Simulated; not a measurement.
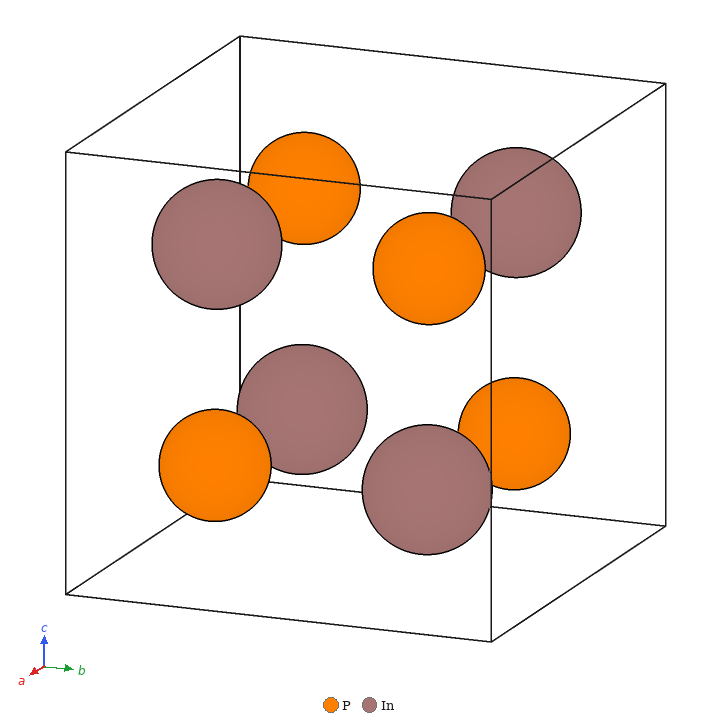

A spheres-only rendering, viewed slightly off an axis. The frame is the simulation cell; atoms at its boundary are shown with their periodic copies.

Results below were computed with an electronic-structure code, DFT, PAW plane waves, PBE; the settings were a basis cut at 420 eV, k-point mesh 5×5×5, Methfessel-Paxton smearing of 0.018 eV, no spin polarisation.

What does a Bader analysis give?

Answer. In +0.88 e; P -0.88 e.

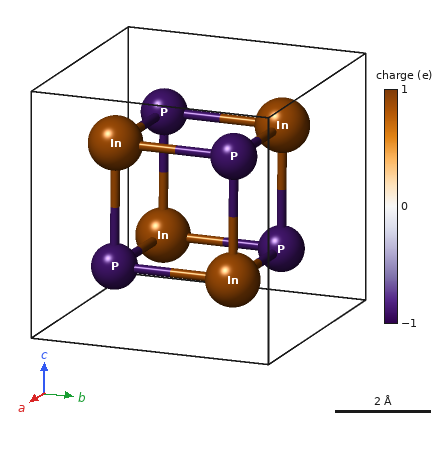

The atoms coloured by those charges.

Provenance: a generated cell, made by putting these elements into a known structure type (the compound may or may not exist in this form). The final geometry of a relaxation with DFT, PAW plane waves, PBE is shown.

At this level of theory the cell isn't at rest (compressed, at 5 GPa), so its distances can differ from those at equilibrium, the more so the softer the solid.

Timing: the run behind this (8 atoms in its input) took 1.7 min of wall time on 2 threads (processor not recorded). The command was `dft run input.yaml --threads 2 --pin off --max-ram 2560MiB --backend cpu --events-out ev --progress --plain --runs-dir out`. The program was a development build.
